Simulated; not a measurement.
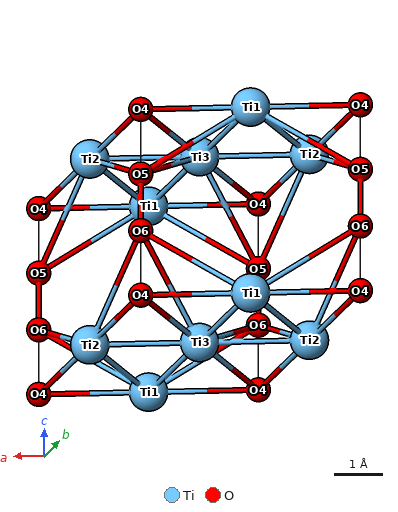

Solid TiO (a generated structure, set up in P6/mmm) (coarse preliminary run), before the relaxation. A ball-and-stick model of the cell of the calculation, seen from a free direction.

Level of theory: DFT PBE, scalar-relativistic, plane waves, PAW.

The input:
```yaml
crystal:
  lattice:
    - [4.59732874, 0.0, 0.0]
    - [-2.29866437, 3.98140348, 0.0]
    - [0.0, 0.0, 4.51638495]
  atoms:
    - { symbol: Ti, position: [0.5, 0.0, 0.0], spin: 1.0 }
    - { symbol: Ti, position: [0.0, 0.5, 0.0], spin: -1.0 }
    - { symbol: Ti, position: [0.5, 0.5, 0.0], spin: 1.0 }
    - { symbol: O, position: [0.0, 0.0, 0.0] }
    - { symbol: O, position: [0.0, 0.0, 0.65247476] }
    - { symbol: O, position: [0.0, 0.0, 0.34752524] }
basis:
  ecutwfc: 420
kpoints:
  mp_grid: { grid: [6, 6, 4] }
hamiltonian:
  xc: pbe
scf:
  occupations: { method: gaussian, width: 0.1 }
  lower_state_search: "off"
output:
  forces: true
  stress: true
  eigenvalues: true
  populations: true
magnetization:
  spin_polarized: true
relax:
  adjacent_minimum: "off"
  f_tol: 0.04
  max_steps: 70
  cell: { stress_tol: 0.4 }
```

Run as
```bash
dft run input.yaml --threads 1 --pin off --max-ram 2560MiB --backend cpu --events-out ev --progress --plain --runs-dir out
```

What does the optimiser find from here?

Answer. The largest moves relative to the cell, 0.26 Å, are those of O5 and O6. O5 goes along −c. Ti stays in place. The volume changes by +35.5 %, with a = b 4.597 → 4.643 Å (+1.0 %), c 4.516 → 6.002 Å (+32.9 %). Some distances before and after: O4–O5 1.570 → 2.349 Å, Ti1–O5 2.783 → 3.302 Å, O5–O6 1.377 → 1.305 Å, Ti1–Ti2 2.299 → 2.321 Å. The space group stays P6/mmm (No. 191). Over 12 accepted moves (14 points after the start) the energy falls by 859 meV per atom. The largest force component goes from 0.71 to 0.032 eV/Å. Pressure: 26.75 GPa at the start and 0.10 GPa at the end. At 2 points the geometry stayed and the basis and grid were re-selected for the new cell (energy shift of 77.8 meV per atom at most each time). The program noted that the starting moments weren't kept. The run may lie on a higher electronic state than the lowest, so the end point isn't shown to be the ground-state structure.

Final geometry:

```xyz
6
Lattice="4.6429 0.0000 0.0000 -2.3215 4.0209 0.0000 0.0000 0.0000 6.0021" Properties=species:S:1:pos:R:3 pbc="T T T"
Ti    0.0000    4.0209    0.0000
Ti    3.4822    2.0104    0.0000
Ti    1.1607    2.0104    0.0000
O     0.0000    0.0000    0.0000
O     0.0000    0.0000    3.6535
O     0.0000    0.0000    2.3485
```

After the run, drawn alike:

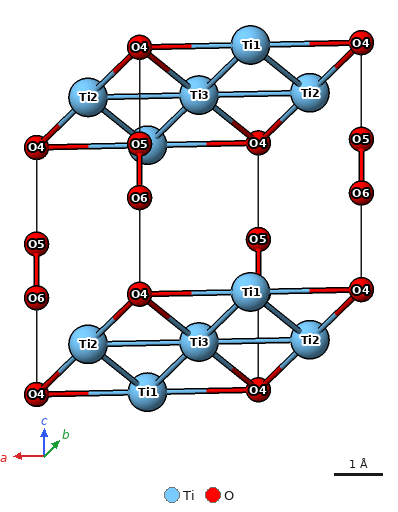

Timing: the PBE cell relaxation behind this (6 atoms in its input) took 4.6 min of wall time on one thread of Intel Xeon Platinum 8488C (Sapphire Rapids), with a peak memory of 0.61 GiB. The host was shared, and the program was a development build.
